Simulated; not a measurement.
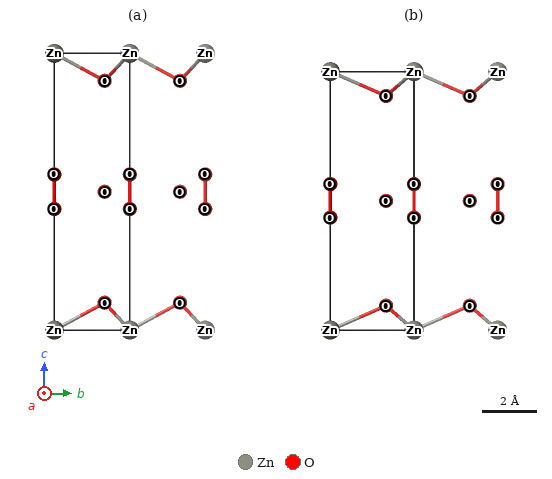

The structure of solid ZnO5 (a generated structure, set up in P-6m2) before (left) and after (right) a relaxation, at one scale.

The picture is a ball-and-stick view of the cell of the calculation, repeated 1 × 2 × 1 with one cell outlined, seen along the a axis.

The calculation used DFT PBE, scalar-relativistic, plane waves, PAW.

Input file:
```yaml
crystal:
  lattice:
    - [3.2707960678, 0.0, 0.0]
    - [-1.6353980339, 2.8325924853, 0.0]
    - [0.0, 0.0, 10.3879387046]
  atoms:
    - { symbol: Zn, position: [0.0, 0.0, 0.0] }
    - { symbol: O, position: [0.3333333333, 0.6666666667, 0.9010494539], spin: 0.98 }
    - { symbol: O, position: [0.3333333333, 0.6666666667, 0.0989505461], spin: 0.98 }
    - { symbol: O, position: [0.0, 0.0, 0.5623187661] }
    - { symbol: O, position: [0.3333333333, 0.6666666667, 0.5] }
    - { symbol: O, position: [0.0, 0.0, 0.4376812339] }
basis:
  ecutwfc: 420
kpoints:
  mp_grid: { grid: [12, 12, 4] }
hamiltonian:
  xc: pbe
scf:
  occupations: { method: gaussian, width: 0.1 }
output:
  forces: true
  stress: true
  eigenvalues: true
  populations: true
  write_density: true
  write_potential: true
  elf: true
  volumetric_format: npy
magnetization:
  spin_polarized: true
relax:
  adjacent_minimum: "off"
  f_tol: 0.01
  max_steps: 80
  cell: { stress_tol: 0.05 }
```

Command:
```bash
dft run input.yaml --threads 1 --pin off --max-ram 2560MiB --backend cpu --events-out ev --progress --plain --runs-dir out
```

**Summarise the run.**

The run was cut off at its time limit before the relaxation converged, so the last structure is only a point on the way. Over 5 geometry steps the energy falls by 0.880 eV per cell of the calculation. Largest force component: 0.28 eV/Å at the start, 2.6 eV/Å at the end. Pressure: 0.42 GPa at the start and −6.41 GPa at the end. The largest moves relative to the cell, 0.045 Å, are those of O2 and O3. O2 goes along +c. Zn stays in place. The volume changes by +14.9 %, with a = b 3.271 → 3.627 Å (+10.9 %), c 10.388 → 9.706 Å (−6.6 %). Among the contacts that change: Zn1–O2 2.150 → 2.285 Å, O4–O6 1.295 → 1.256 Å. Among the angles between lasting bonds that change: Zn1–O3–Zn1 99.0° → 105.0°, O2–Zn1–O2 99.0° → 105.0°, O2–Zn1–O3 127.9° → 125.5°. The space group stays P-6m2 (No. 187). The run took 28 min on 1 thread of Arm Neoverse N1, on a shared host, peak memory 0.86 GiB.

Limits of the set-up: without a dispersion correction the spacing of layers or molecules that only dispersion holds together is unreliable.
